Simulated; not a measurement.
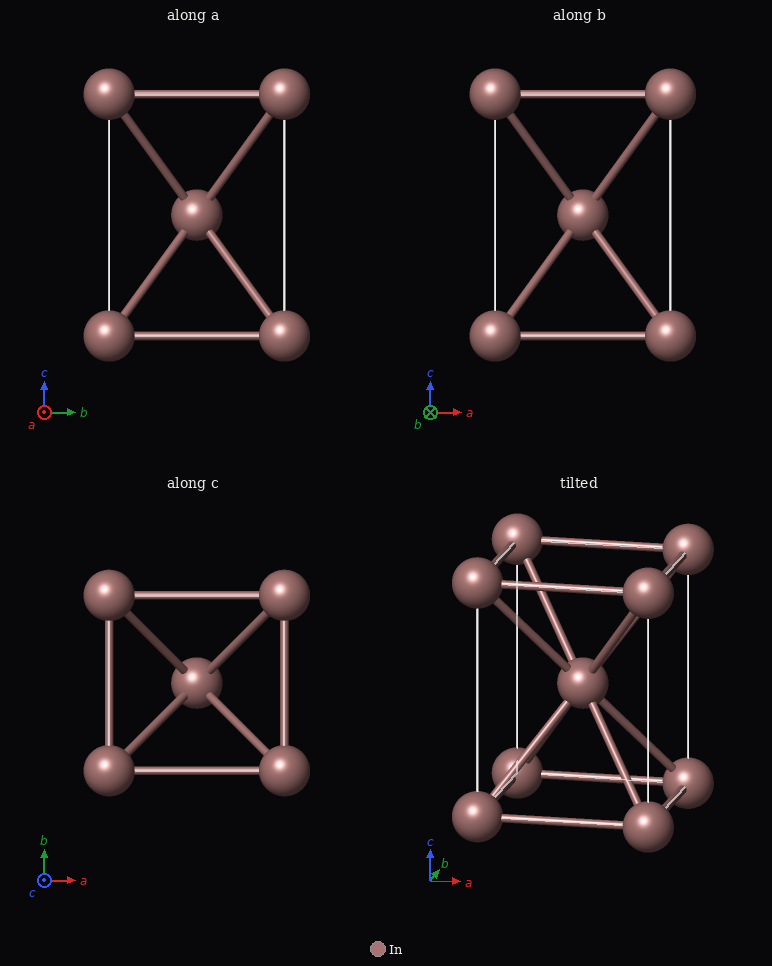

The structure above is drawn in ball-and-stick style and viewed along the a axis, along the b axis, along the c axis and slightly off an axis. The conventional unit cell is outlined; an atom on or near a face, edge or corner is repeated at each equivalent position.

Lattice parameters: a = 3.4158 Å, b = 3.4158 Å, c = 4.7114 Å, α = 90.000°, β = 90.000°, γ = 90.000°.

Q: Set out the cell and atoms as a CIF in P1 with every atom of the cell.

A:
```cif
data_structure
_symmetry_space_group_name_H-M 'P 1'
_symmetry_Int_Tables_number 1
_cell_length_a 3.4158
_cell_length_b 3.4158
_cell_length_c 4.7114
_cell_angle_alpha 90.000
_cell_angle_beta 90.000
_cell_angle_gamma 90.000
_cell_volume 54.97
loop_
_atom_site_label
_atom_site_type_symbol
_atom_site_fract_x
_atom_site_fract_y
_atom_site_fract_z
_atom_site_occupancy
In1 In 0.0000 0.0000 0.0000 1
In2 In 0.5000 0.5000 0.5000 1
```

The initial geometry was a structure type filled with this element by a generator (whether the element takes this form wasn't checked). A relaxation with DFT PBE, scalar-relativistic, plane waves, PAW gave the geometry drawn.

The PBE cell relaxation behind this took 4.9 min (wall time) on one thread (processor not recorded). The program was a development build.
